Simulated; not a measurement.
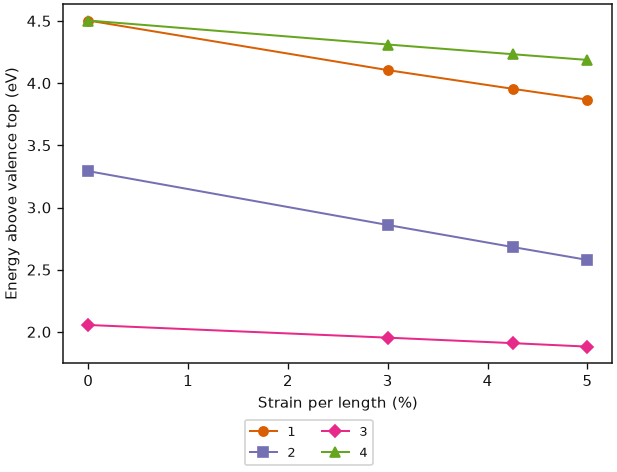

Lowest conduction level at each named k point, counted from the valence-band top at Γ. The curves are numbered.

System: rocksalt CaSe, space group Fm-3m, 2 atoms in the primitive cell, relaxed with r2SCAN; unstrained, cubic a = 5.935 Å. The cell is strained biaxially in the (111) plane; the length along [111] is relaxed again with r2SCAN. Points keep the names of the unstrained cell; those that the strain makes unlike carry their directions on the cubic axes x, y, z. Level of theory: PBE, built-in PAW set, no spin polarisation, no spin-orbit coupling, 8×8×8 k mesh, 420 eV cutoff, Fermi-Dirac smearing of 0.02 eV.

Which curve belongs to which k point: L [111], L [1−1−1]/[1−11]/[11−1], X and Γ?

1 is L [111]; 2 is Γ; 3 is X; 4 is L [1−1−1]/[1−11]/[11−1]. X falls by 0.18 eV, Γ falls by 0.71 eV, L [111] falls by 0.63 eV and L [1−1−1]/[1−11]/[11−1] falls by 0.31 eV.

Which of these conduction levels is lowest, and does that change?

The lowest is the one at X, over the whole range, so among these points the gap stays indirect.

The strain splits the threefold valence top at Γ, and levels count from its highest part. Spin-orbit coupling is left out, which matters for Se. LDA, GGA and most meta-GGA functionals understate gaps.

Cost: 4 timed runs behind this (PBE single point; inputs of 2 atoms) took 1.4 to 6.1 s of wall time each, on 2 to 4 threads of Arm Neoverse V1 or Intel Xeon at 2.5 GHz (Skylake/Cascade Lake), where recorded. Launch command of the longest: `dft run input.yaml --threads 4 --pin off --max-ram 4608MiB --backend cpu --events-out ev --progress --plain --runs-dir out`. Some hosts were shared with other jobs. The program was a development build.
